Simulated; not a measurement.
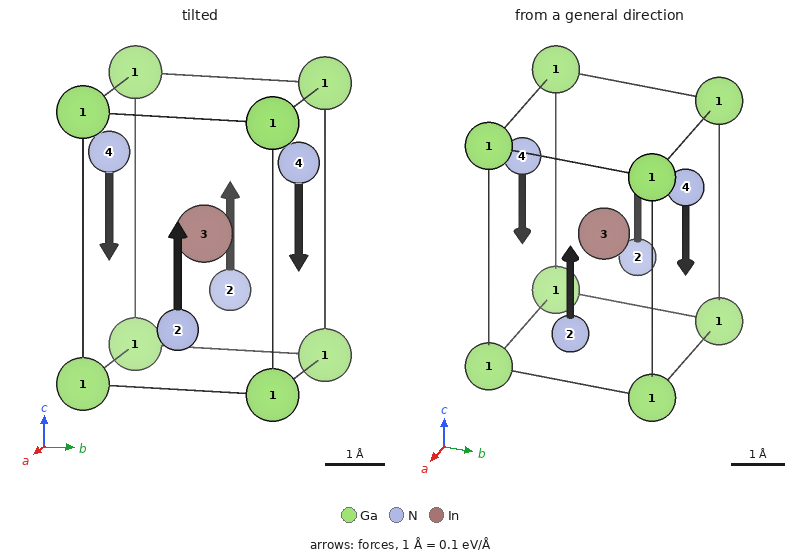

Crystal structure, spheres-only style, seen slightly off an axis and from a general direction. The wireframe shows the simulation cell. The arrows are the computed forces on the atoms.

System: InGaN2. Calculation details: DFT, HSE06, plane waves, PAW; a basis cut at 420 eV, k-points on a 6×6×4 grid, no spin polarisation.

Judging by the arrows, is the geometry relaxed?

No. The atoms still feel forces of up to about 0.16 eV/Å, above a usual threshold of 0.01 to 0.03 eV/Å.

Which atom is furthest from force balance?

N2 and N4, about 0.16 eV/Å.

It goes back to a structure type filled with these elements by a generator (whether the compound takes this form wasn't checked). The cell was then strained or its atoms displaced on purpose. The program was used for an electronic-structure calculation on it.

Run time: the HSE06 single point behind this (4 atoms in its input) took 95 s of wall time on 4 threads (processor not recorded). The program was a development build.
